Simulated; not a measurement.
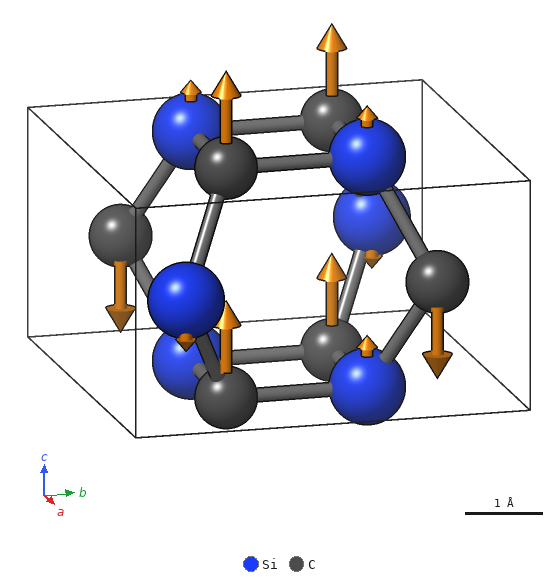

One vibrational mode of solid SiC (a generated structure) at the zone centre. The orange arrows are the displacements of the atoms (eigenvector over the root of the mass), of arbitrary overall length and sign. A ball-and-stick model of the cell of the calculation, seen slightly off an axis.

Theory: DFT PBE, scalar-relativistic, plane waves, PAW.

The input:
```yaml
crystal:
  lattice:
    - [5.3231719353, 0.0, 0.0]
    - [0.0, 5.3231719353, 0.0]
    - [0.0, 0.0, 3.092815174]
  atoms:
    - { symbol: Si, position: [0.6756040214, 0.6756040214, 0.0] }
    - { symbol: Si, position: [0.8243959786, 0.1756040214, 0.5] }
    - { symbol: Si, position: [0.3243959786, 0.3243959786, 0.0] }
    - { symbol: Si, position: [0.1756040214, 0.8243959786, 0.5] }
    - { symbol: C, position: [0.8154341951, 0.8154341951, 0.5] }
    - { symbol: C, position: [0.6845658049, 0.3154341951, 0.0] }
    - { symbol: C, position: [0.1845658049, 0.1845658049, 0.5] }
    - { symbol: C, position: [0.3154341951, 0.6845658049, 0.0] }
basis:
  ecutwfc: 420
kpoints:
  mp_grid: { grid: [6, 6, 10] }
hamiltonian:
  xc: pbe
scf:
  occupations: { method: fixed }
output:
  eigenvalues: true
phonons:
  method: dfpt
  dielectric: true
  rigid_motions: translations
  eigenvectors: true
  qmesh: [1, 1, 2]
  temperatures: { t_max: 1000, t_step: 100 }
  qpath:
    path:
      - [[0.0, 0.0, 0.0], [0.0, 0.5, 0.0], [0.5, 0.5, 0.0], [0.0, 0.0, 0.0], [0.0, 0.0, 0.5], [0.0, 0.5, 0.5], [0.5, 0.5, 0.5], [0.0, 0.0, 0.5]]
      - [[0.0, 0.5, 0.0], [0.0, 0.5, 0.5]]
      - [[0.5, 0.5, 0.0], [0.5, 0.5, 0.5]]
    npoints: 8
```

Launched with:
```bash
dft run input.yaml --threads 1 --pin off --max-ram 2560MiB --backend cpu --events-out ev --progress --plain --runs-dir out
```

Frequencies are those without the non-analytic (LO–TO) term.

> Give the symmetry, activity and frequency of this mode.

This is the B₁u mode at 792 cm⁻¹, optical level 12 of 16, counted from below, silent by symmetry (neither infrared- nor Raman-active). All motion is along c; atoms of one kind move against one another, with no net shift of any sublattice; it stretches short C–Si bonds (1.87 Å); the kinetic energy is shared as C 83 %, Si 17 %.

Run time: the PBE phonon run behind this needed 6.1 min on one thread of Arm Neoverse V2, with a peak memory of 1.7 GiB. The host was shared, so the time is rough. The program was a development build.
